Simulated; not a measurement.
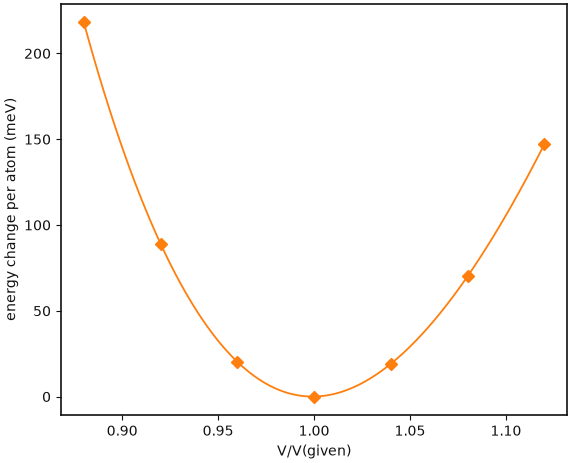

The figure shows the energy change per atom against V/V(given) for Re, space group Fd-3m (No. 227).

The given structure:
```cif
data_structure
_symmetry_space_group_name_H-M 'P 1'
_symmetry_Int_Tables_number 1
_cell_length_a 4.0096
_cell_length_b 4.0096
_cell_length_c 4.0096
_cell_angle_alpha 60.000
_cell_angle_beta 60.000
_cell_angle_gamma 60.000
_cell_volume 45.58
loop_
_atom_site_label
_atom_site_type_symbol
_atom_site_fract_x
_atom_site_fract_y
_atom_site_fract_z
_atom_site_occupancy
Re1 Re 0.12500 0.12500 0.12500 1
Re2 Re 0.87500 0.87500 0.87500 1
```

Computed with an electronic-structure code: plane-wave DFT, scalar-relativistic PAW made under PBE with cores redone for the functional, no dispersion; the given relaxed cell is scaled uniformly, energy at zero smearing counts from the unscaled cell, pressure at the given Fermi-Dirac smearing is positive in compression. Level: revPBE, no spin polarisation.

- wave cutoff: 420 eV
- smearing width: 0.1 eV
- k mesh: 11×11×11

V(given) is 22.79 Å³/atom.

Give the fitted equation-of-state parameters.

A third-order Birch–Murnaghan fit gives V0 = 22.77 Å³/atom, B0 = 173 GPa and B′ = 4.2.

Cost: 7 timed runs behind this (revPBE equation of state; inputs of 2 atoms) took 1.1 to 1.6 s of wall time each (median 1.2 s), on 2 threads of Intel Xeon Platinum 8259CL (Skylake/Cascade Lake). The hosts were shared with other jobs. The program was a development build.
